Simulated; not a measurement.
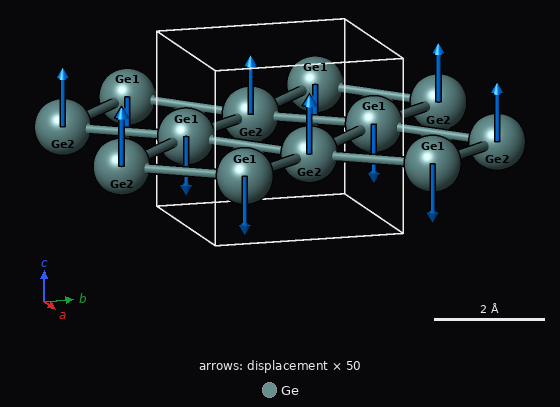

This is a relaxation of a crystal of Ge (a generated structure, set up in P4/nmm) (coarse preliminary run). The starting structure is drawn; blue arrows show the displacements (the part carried along by the change of the cell is left out), magnified 50 times.

The picture is a ball-and-stick view of the cell of the calculation, seen slightly off an axis.

Level of theory: DFT PBE, scalar-relativistic, plane waves, PAW. Settings: plane-wave cutoff 420 eV; k-point mesh 6 × 6 × 6; occupations gaussian; smearing width 0.1 eV; no spin polarisation; cell and atoms relaxed; force threshold 0.04 eV/Å; at most 70 steps.

What happened in the run?

Answer. Over 5 accepted moves (6 points after the start) the energy falls by 224 meV per atom. The largest force component goes from 0.062 to 0.0034 eV/Å. Pressure: 3.80 GPa at the start and 0.02 GPa at the end. At 1 point the geometry stayed and the basis and grid were re-selected for the new cell (energy shift of 0.2 meV per atom at most each time). The largest moves relative to the cell, 0.023 Å, are those of Ge1 and Ge2. Ge1 goes along −c. Cell: a = b 3.581 → 3.803 Å (+6.2 %), c 3.258 → 2.766 Å (−15.1 %). Volume −4.2 %. Some distances before and after: Ge1–Ge1 3.258 → 2.766 Å, Ge1–Ge2 2.534 → 2.690 Å. Among the angles between lasting bonds that change: Ge2–Ge1–Ge2 176.5° → 179.2°. The space group stays P4/nmm (No. 129).

Run time: the PBE cell relaxation behind this (2 atoms in its input) took 24 s (wall time) on one thread of Intel Xeon at 2.5 GHz (Skylake/Cascade Lake), with a peak memory of 0.34 GiB. Command: `dft run input.yaml --threads 1 --pin off --max-ram 2560MiB --backend cpu --events-out ev --progress --plain --runs-dir out`. The host was shared with other jobs. The program was a development build.
